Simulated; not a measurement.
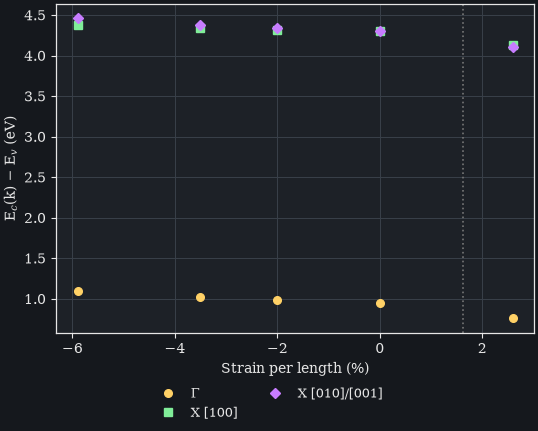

Lowest conduction level at each named k point, counted from the valence-band top at L. One run is left out (dotted line).

System: rocksalt ZnO, space group Fm-3m, 2 atoms in the primitive cell, relaxed with r2SCAN; unstrained, cubic a = 4.268 Å. The cell is strained along x with the other two lengths held; symmetry fixes the atoms. Points keep the names of the unstrained cell; those that the strain makes unlike carry their directions on the cubic axes x, y, z. PBE, built-in PAW set, no spin polarisation, no spin-orbit coupling, 10×10×10 k mesh, 420 eV cutoff.

```
 strain  Γ (eV)  X [100] (eV)  X [010]/[001] (eV)
 −5.9 %    1.09          4.38                4.46
 −3.5 %    1.02          4.34                4.38
   −2 %    0.99          4.32                4.34
    0 %    0.95          4.30                4.30
+2.59 %    0.76          4.13                4.11
```

Q: What does the missing run, at +1.63 %, give?

A: Fits through the other points give 0.83 eV at Γ, 4.19 eV at X [100] and 4.18 eV at X [010]/[001] (parabolas). The run itself gives 0.83, 4.19 and 4.18 eV, within 0.01 eV of the estimates.

Q: How does the strain split the X points of the conduction band?

A: Unstrained, the X points are equivalent. At −5.9 % the lowest conduction level is 4.38 eV at X [100] and 4.46 eV at X [010]/[001] above the valence top, a splitting of 0.08 eV, or 14 meV for each 1 % of strain on average.

The strain splits the twofold valence top at L, and levels count from its highest part. LDA, GGA and most meta-GGA functionals understate gaps. The usual form of ZnO is wurtzite.

Cost: 6 timed runs behind this (PBE single point; inputs of 2 atoms) took 0.71 to 5.5 s of wall time each (median 1 s), on 2 to 4 threads of Arm Neoverse N1 (where recorded). Some hosts were shared, and the program was a development build.
